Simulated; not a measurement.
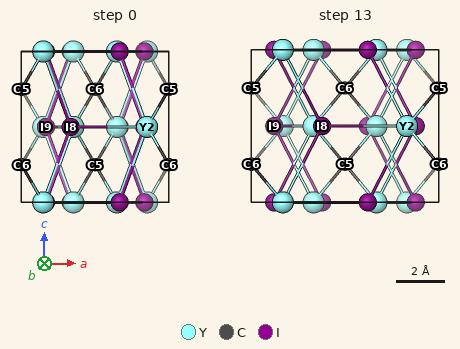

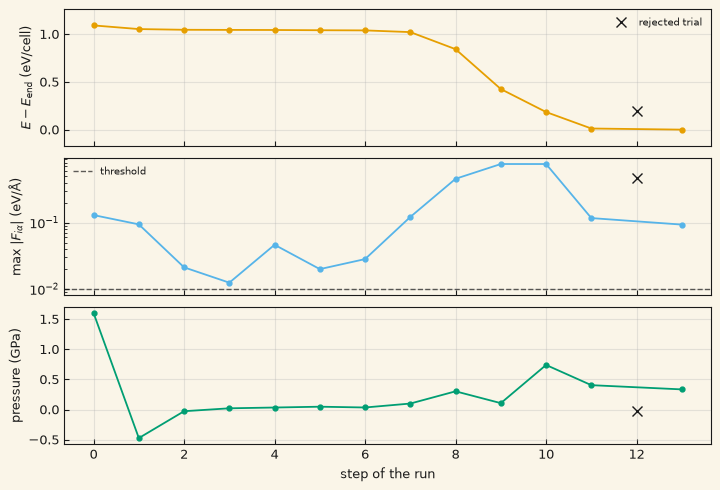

First and last geometry of a relaxation of crystalline Y$_{2}$CI$_{2}$ (built on the K2ZnO2-72 type type), with the history of the run. The picture is a ball-and-stick view of the conventional cell (2 times the calculation's cell), seen along the b axis. Lengths and directions refer to the drawn axes.

Theory: DFT, r2SCAN+rVV10, plane waves, PAW. Settings: plane-wave cutoff 500 eV; k-point mesh 6 × 6 × 6; occupations fermi dirac; smearing width 0.03 eV; no spin polarisation; cell and atoms relaxed; force threshold 0.01 eV/Å; at most 120 steps.

Q: Read the history and describe the run.

A: The run was cut off at its time limit before the relaxation converged, so the last structure is only a point on the way. The largest moves relative to the cell, 0.44 Å, are those of I atoms. By element the largest moves are I 0.44 Å, Y 0.21 Å. C stays in place. The volume changes by +3.0 %, with a 6.174 → 7.833 Å (+26.9 %), b 14.359 → 11.530 Å (−19.7 %), c 6.315 → 6.384 Å (+1.1 %). Some distances before and after: I–Y 3.187 → 4.346 Å, I–Y 3.996 → 3.136 Å, I–Y 3.402 → 3.643 Å, I–Y 3.354 → 3.117 Å. Near contacts open: I–Y (3.19 → 4.35 Å). Bond angles that change, for instance: Y–C–Y 107.4° → 131.0°, Y–I–Y 165.3° → 141.7°, Y–C–Y 132.5° → 109.3°. The space group stays Ibam (No. 72). Over 12 accepted moves (13 points after the start) the energy falls by 1.091 eV per cell of the calculation. The largest force component goes from 0.13 to 0.093 eV/Å. Pressure: 1.60 GPa at the start and 0.33 GPa at the end. The line search rejected the trial step at point 12 of the run, counted from 0. Cost: 12 min on 2 threads of AMD EPYC 7R13 Processor (Zen 3), with other jobs on the host, peak memory 2.9 GiB.

```csv
step,"E − E(0), meV/atom","largest force component, eV/Å","pressure, GPa","volume, Å³/atom",note
0,0.00,0.1299,1.60,27.992,
1,-3.82,0.0941,-0.47,29.107,
2,-4.56,0.0212,-0.03,28.949,
3,-4.69,0.0125,0.02,28.896,
4,-4.79,0.0464,0.03,28.853,
5,-5.03,0.0200,0.05,28.815,
6,-5.21,0.0283,0.03,28.806,
7,-7.00,0.1218,0.10,28.719,
8,-24.88,0.4571,0.30,28.407,
9,-66.63,0.7627,0.11,28.113,
10,-90.68,0.7622,0.74,27.795,
11,-107.93,0.1171,0.40,28.801,
12,-89.11,0.4640,-0.02,29.277,rejected
13,-109.11,0.0934,0.33,28.832,
```
